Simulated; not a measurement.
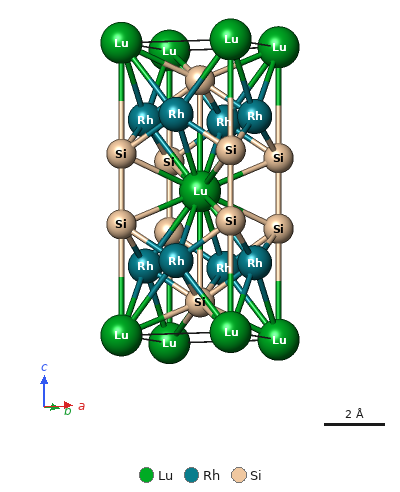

*The structure as given in the input (ball-and-stick view of the cell 2 times as large as that of the calculation, set on its symmetry axes, seen at an oblique angle). An atom can appear more than once, as a periodic image.*

Run report: LuRh2Si2, single-point calculation

System: LuRh2Si2 (I4/mmm, 5 atoms in the cell).
Method: DFT, r2SCAN, plane waves, PAW, no spin polarisation.

The structure was built on a prototype by a generator; it need not be a known phase.

The input:
```yaml
crystal:
  lattice:
    - [-2.003593609, 2.003593609, 4.9256358911]
    - [2.003593609, -2.003593609, 4.9256358911]
    - [2.003593609, 2.003593609, -4.9256358911]
  atoms:
    - { symbol: Lu, position: [0.0, 0.0, 0.0] }
    - { symbol: Rh, position: [0.75, 0.25, 0.5] }
    - { symbol: Rh, position: [0.25, 0.75, 0.5] }
    - { symbol: Si, position: [0.379324566, 0.379324566, 0.0] }
    - { symbol: Si, position: [0.620675434, 0.620675434, 0.0] }
basis:
  ecutwfc: 500
  ecutrho_ratio: 4
kpoints:
  mp_grid: { grid: [10, 10, 10] }
hamiltonian:
  xc: r2scan
scf:
  occupations: { method: gaussian, width: 0.05 }
  lower_state_search: light
output:
  forces: true
  stress: true
  write_density: true
  write_potential: true
  elf: true
  volumetric_format: npy
```

Run as:
```bash
dft run input.yaml --threads 4 --pin off --max-ram 7168MiB --backend cpu --events-out ev --progress --plain --runs-dir out
```

Log:
```
Engine: dft, x86_64-unknown-linux-gnu
Pseudopotentials: kind: paw
Pseudopotential: Lu, paw, valence charge 25, recommended cutoff 500 eV (meta_gga), Lu.paw
Pseudopotential: Rh, paw, valence charge 17, recommended cutoff 500 eV (meta_gga), Rh.paw
Pseudopotential: Si, paw, valence charge 4, recommended cutoff 500 eV (meta_gga), Si.paw
Functional definition: r2SCAN
  parameter k0 = 0.174
  parameter k1 = 0.065
  parameter a1 = 4.9479
  exchange = r2scan_x(k0 = k0, k1 = k1, a1 = a1)
  correlation = r2scan_c
Crystal: 5 atoms, lattice volume = 79.094 Å³
Basis set: ecut = 500 eV, 2065 PW (Γ), exchange–correlation on 180×180×180 points (64 copies of the dense FFT grid, shifted against one another)
Bands: 41, of which v1, the nominal top of the filled ones, is band 34 counted from 1 (33 counted from 0)
Symmetry: 16 space group operations
Space group: I4/mmm (ITA 139), of the structure as read, at distance tolerance 4.3e-5 Å
k-points: 102 of 1000
Non-local potential: Lu, projectors of the file, l = 0: 3, l = 1: 2, l = 2: 2, l = 3: 3
Non-local potential: Rh, projectors of the file, l = 0: 3, l = 1: 2, l = 2: 2, l = 3: 1
Non-local potential: Si, projectors of the file, l = 0: 2, l = 1: 2, l = 2: 2
PAW form: soft (Blöchl's): semilocal exchange-correlation on the pseudo side does not see the compensation charge
PAW frozen core: Lu, regenerated for the run's functional (the file was generated under x = pbe(κ = 0.804, μ = 0.2195149727645171), c = pbe(β = 0.06672455060314922))
PAW frozen core: Rh, regenerated for the run's functional (the file was generated under x = pbe(κ = 0.804, μ = 0.2195149727645171), c = pbe(β = 0.06672455060314922))
PAW frozen core: Si, regenerated for the run's functional (the file was generated under x = pbe(κ = 0.804, μ = 0.2195149727645171), c = pbe(β = 0.06672455060314922))
PAW one-centre angular grid: Lu, 974 points (default); XC on 160 Gauss nodes
PAW one-centre angular grid: Rh, 590 points (default); XC on 160 Gauss nodes
PAW one-centre angular grid: Si, 302 points (default); XC on 160 Gauss nodes
Initial density: superposition of atomic densities (neutral atoms: chi_scale 0, normalization atom), corrected by the library's trained network
Initial wavefunctions: pseudopotential atomic-orbital guess
Functional: x = r2scan, c = r2scan; τ floored in thin density (d = 2e-4 eV/Å³)
SCF iter   1: F=—  HF=-28858.126632 eV  |F-HF|=—  |Δ(HF+E_count)|=         —  Δρ=9.95e-3  dr2=8.13e-2  dr2_τ=6.87e-2  ethr=1.77e-3  ⟨swp⟩=6.5  Hψ=18841  notcnv=0  defer=4
preconditioner: auto → Kerker (q_TF=auto, 2.654 Å⁻¹)  [metal: Δε(μ)=0.017 eV  Ē_g=11.037 eV  σ=0.050 eV  W_gap=0.19  n_scr=32 (ndim 8)  ℏωp=29.2 eV  f_vac=0.000  D(μ)=2.52/eV (n_scr^D=14)]
SCF iter   2: F=—  HF=-28858.151787 eV  |F-HF|=—  |Δ(HF+E_count)|=   2.52e-2  Δρ=6.52e-3  dr2=2.59e-2  dr2_τ=4.51e-3  ethr=1.21e-4  ⟨swp⟩=3.7  Hψ=11891  notcnv=0  defer=187
SCF iter   3: F=—  HF=-28858.140877 eV  |F-HF|=—  |Δ(HF+E_count)|=   1.09e-2  Δρ=4.28e-3  dr2=1.12e-2  dr2_τ=7.15e-4  ethr=3.87e-5  ⟨swp⟩=2.9  Hψ=8781  notcnv=0  defer=187
SCF iter   4: F=—  HF=-28858.140390 eV  |F-HF|=—  |Δ(HF+E_count)|=   4.87e-4  Δρ=1.30e-3  dr2=2.60e-3  dr2_τ=1.62e-4  ethr=1.67e-5  ⟨swp⟩=2.4  Hψ=8063  notcnv=0  defer=186
SCF iter   5: F=—  HF=-28858.140234 eV  |F-HF|=—  |Δ(HF+E_count)|=   1.55e-4  Δρ=5.27e-4  dr2=2.40e-4  dr2_τ=9.08e-6  ethr=3.88e-6  ⟨swp⟩=2.2  Hψ=5219  notcnv=0  defer=186
SCF iter   6: F=—  HF=-28858.140292 eV  |F-HF|=—  |Δ(HF+E_count)|=   5.73e-5  Δρ=1.48e-4  dr2=2.48e-5  dr2_τ=5.18e-7  ethr=3.58e-7  ⟨swp⟩=2.0  Hψ=7149  notcnv=0  defer=186
SCF iter   7: F=—  HF=-28858.140396 eV  |F-HF|=—  |Δ(HF+E_count)|=   1.04e-4  Δρ=4.95e-5  dr2=1.77e-6  dr2_τ=1.08e-7  ethr=3.71e-8  ⟨swp⟩=2.0  Hψ=7317  notcnv=0  defer=186
SCF iter   8: F=—  HF=-28858.140396 eV  |F-HF|=—  |Δ(HF+E_count)|=   8.33e-7  Δρ=1.57e-5  dr2=1.22e-7  dr2_τ=1.28e-8  ethr=2.65e-9  ⟨swp⟩=2.0  Hψ=7283  notcnv=0  defer=186
SCF iter   9: F=-28858.140397 eV  HF=-28858.140397 eV  |F-HF|=4.06e-9  |Δ(HF+E_count)|=   1.66e-7  Δρ=5.82e-6  dr2=2.62e-8  dr2_τ=1.13e-9  ethr=1.49e-10  ⟨swp⟩=16.0  Hψ=39455  notcnv=0
SCF 1 converged in 9 iterations: F = -28858.140397 eV  dr2 = 2.62e-8
  Residual-converged pass: ⟨swp⟩=1.0  Hψ=4591  notcnv=0  max |occ|·‖R‖ = 7.1e-9 eV (tolerance 1.0e-8 eV)  dr2=2.62e-8  dr2_τ=1.13e-9  dr2_onsite=4.90e-8  max |Δocc| = 9.8e-11
  greatest PAW one-centre occupation: 1.000 electrons in one spin orbital (limit 2), on the Rh atom at site 2 (counted from 0), in its partial waves of l = 1
```

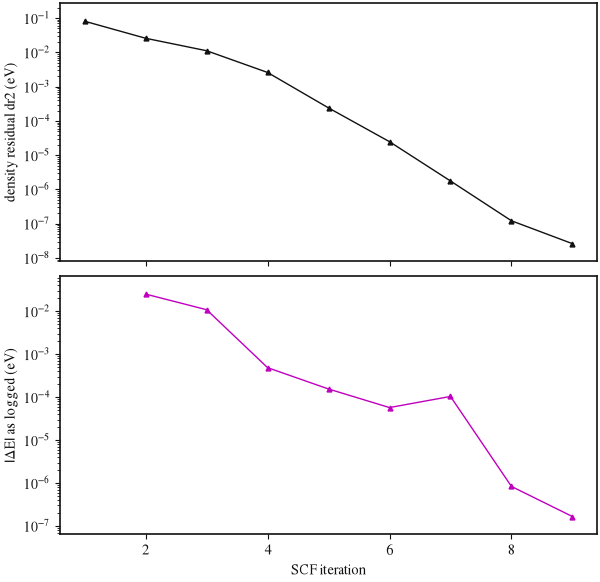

*Convergence of the self-consistent field: density residual dr2 and size of the energy change against the SCF iteration.*

The residual falls at every step.

```
SCF converged after 9 iterations
Free energy (F): -28858.140397 eV
Harris-Foulkes:  -28858.140397 eV  (|F-HF|=4.06e-9)
Internal energy: -28858.137382 eV  (E = F + TS)
E sigma→0 (E₀):  -28858.138889 eV
Entropy (-TS):   -0.003014 eV (-0.603 meV/atom)
Fermi energy:    16.756351 eV
--- Per-component energies (eV) ---
  E_band       = -262.582480
  E_kinetic    = 1658.119756
  E_local      = -10997.116349  (includes V_loc(G=0)·N_el)
  E_nonlocal   = 1325.954372
  E_hartree    = 4453.900283
  E_xc         = -757.365111
  E_vxc        = -1030.426678  (∫ρ·V_xc dr)
  E_paw        = -15630.427198  (= ΣΔE_a)
  E_vpaw       = -190.660233  (= ΣTr[D̂ρ^β])
  E_aug_tail   = 0.001248  (compensation charges beyond the density's cutoff)
  E_vtau       = 63.741731  (kinetic-family band-sum trace: ∫τ·v_τ [+ j·A + Jᵃ·Aᵃ] dr)
  E_ewald      = -8910.989122
  E_core_change = -0.215262  (= ΣΔE_core)
  E_smearing   = -0.003014  (= −TS)
  E_closure    = -0.000000  (closes the sum)
  Σ components = -28858.140397   (vs F -28858.140397, Δ=0.00e0)
--- Forces (eV/Å), atoms counted from 1 ---
  atom   1  Lu     0.00000000     0.00000000     0.00000000
  atom   2  Rh     0.00000000     0.00000000    -0.00000000
  atom   3  Rh    -0.00000000    -0.00000000     0.00000000
  atom   4  Si     0.00000000     0.00000000    -0.00367630
  atom   5  Si    -0.00000000    -0.00000000     0.00367630
  max |Σ_I F_I| component: 1.04e-17 eV/Å
--- Stress (GPa, compression-positive) ---
       -0.016380       0.000000       0.000000
        0.000000      -0.016380       0.000000
        0.000000      -0.000000       0.013937
  P = ⅓ Tr σ = -0.0063 GPa (-0.063 kbar)
--- Band table (eV; the first three rows and the last of 102) ---
  k-point 0: bands = ["-64.4069", "-64.3627", "-41.2442", "-31.6672", "-31.6672", "-31.4569", "-31.4358", "-31.4358", "-31.4004", "-11.2713", "-11.2713", "-11.2583", "4.9619", "8.3936", "9.8916", "11.2910", "11.2910", "11.5779", "11.5963", "11.5963", "11.6137", "11.6281", "11.6513", "11.8211", "11.8211", "13.2486", "14.0014", "14.0014", "14.5205", "14.7346", "15.3298", "15.9371", "15.9371", "16.4195", "16.8587", "18.9798", "18.9798", "20.0130", "20.6876", "21.3264", "23.1001"]
  k-point 1: bands = ["-64.4048", "-64.3648", "-41.2440", "-31.6703", "-31.6431", "-31.4613", "-31.4540", "-31.4335", "-31.4030", "-11.2779", "-11.2765", "-11.2573", "5.1513", "8.4697", "10.0857", "11.1104", "11.3782", "11.5783", "11.5948", "11.5983", "11.6071", "11.6302", "11.6591", "11.8509", "11.9086", "12.9010", "13.7973", "14.3836", "14.3932", "14.7069", "15.1284", "15.2938", "15.8828", "16.2198", "17.2453", "17.8956", "19.4939", "20.4659", "21.0722", "22.3269", "22.3920"]
  k-point 2: bands = ["-64.3992", "-64.3703", "-41.2434", "-31.6785", "-31.5799", "-31.5279", "-31.4467", "-31.4277", "-31.4098", "-11.2940", "-11.2901", "-11.2548", "5.6532", "8.6586", "10.4092", "10.8718", "11.5357", "11.5788", "11.5862", "11.6031", "11.6031", "11.6342", "11.6429", "12.0146", "12.2515", "12.5576", "12.9074", "14.1822", "14.4354", "14.6863", "14.6898", "14.8082", "15.7084", "15.8707", "17.1749", "17.5666", "20.6052", "20.7214", "21.4799", "21.6055", "22.9623"]
  k-point 101: bands = ["-64.4069", "-64.3627", "-41.2443", "-31.6672", "-31.6672", "-31.4563", "-31.4357", "-31.4357", "-31.4003", "-11.2702", "-11.2702", "-11.2670", "6.0732", "6.7905", "9.9813", "11.4800", "11.5213", "11.5213", "11.5303", "11.5680", "11.5680", "11.6071", "11.6175", "11.6175", "11.8355", "12.6124", "13.4176", "13.6234", "13.6234", "15.3553", "16.1483", "16.1483", "16.7010", "16.8586", "18.4736", "19.5980", "20.7760", "20.8002", "20.8002", "21.7030", "22.4774"]
```

File rho_z.tsv:
```
# z_ang	rho[e/angstrom^3]
# format = dft-planar-average/11
# lattice	-2.003593609	2.003593609	4.925635891
# lattice	2.003593609	-2.003593609	4.925635891
# lattice	2.003593609	2.003593609	-4.925635891
# sites	5
# site	71	0.000000000	0.000000000	0.000000000
# site	45	0.000000000	2.003593609	2.462817946
# site	45	2.003593609	0.000000000	2.462817946
# site	14	0.000000000	0.000000000	3.736829393
# site	14	0.000000000	0.000000000	6.114442389
0.000000	1.203786e0
0.126277	1.183843e0
0.252555	1.126922e0
0.378832	1.041176e0
0.505110	9.382127e-1
0.631387	8.303721e-1
0.757665	7.282290e-1
0.883942	6.395527e-1
1.010220	5.697483e-1
1.136497	5.226057e-1
1.262775	5.004152e-1
1.389052	5.037023e-1
1.515330	5.313126e-1
1.641607	5.809126e-1
1.767885	6.493128e-1
1.894162	7.323037e-1
2.020440	8.243678e-1
2.146717	9.187793e-1
2.272995	1.008240e0
2.399272	1.085918e0
2.525550	1.146606e0
2.651827	1.187468e0
2.778105	1.207793e0
2.904382	1.207793e0
3.030660	1.187468e0
3.156937	1.146606e0
3.283215	1.085918e0
3.409492	1.008240e0
3.535770	9.187793e-1
3.662047	8.243678e-1
3.788325	7.323037e-1
3.914602	6.493128e-1
4.040880	5.809126e-1
4.167157	5.313126e-1
4.293435	5.037023e-1
4.419712	5.004152e-1
4.545990	5.226057e-1
4.672267	5.697483e-1
4.798545	6.395527e-1
4.924822	7.282290e-1
5.051100	8.303721e-1
5.177377	9.382127e-1
5.303655	1.041176e0
5.429932	1.126922e0
5.556210	1.183843e0
```

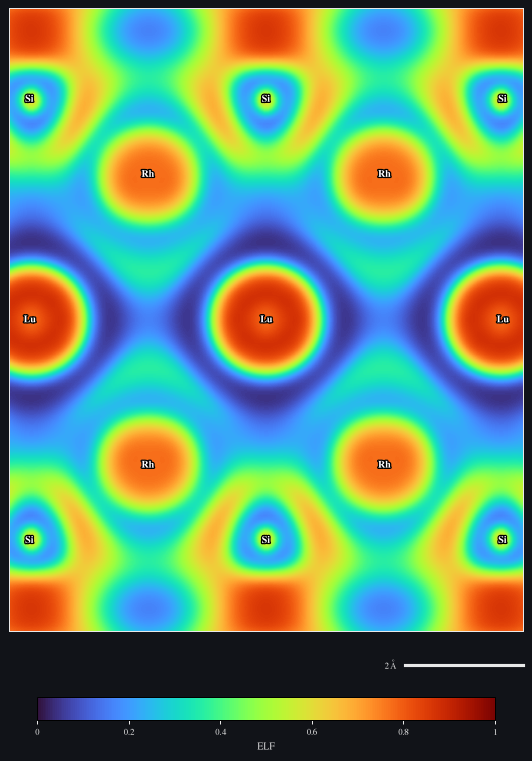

*ELF on the (100) plane of the conventional cell.*

The section cuts through Lu, Rh and Si sites. Si–Rh (2.37 Å): the ELF is about 0.40 at the midpoint. Lu–Rh (3.17 Å): the ELF is about 0.25 at the midpoint; no shared electron pair. The strong features right at Lu and Rh lie inside the PAW spheres (semicore, d or f shells) and say nothing about bonding. The plotted fields are those of the smooth pseudo-waves, so they aren't physical inside the PAW spheres.

Results in brief:

- outcome: converged
- space group (tolerance 0.01 Å): I4/mmm (139)
- electrons treated: 67
- free energy: −28858.1404 eV
- Fermi energy: 16.756 eV
- pressure: −0.01 GPa
- largest force (length of the vector): 0.004 eV/Å
- hardware: 4 threads of AMD EPYC (Zen 5), 32 GiB of memory available, shared host
- wall time: 5.4 s (CPU time 20 s)
- peak memory: 1.1 GiB

Settings noted for this run: hamiltonian.xc = "r2scan", scf.lower_state_search = "light".
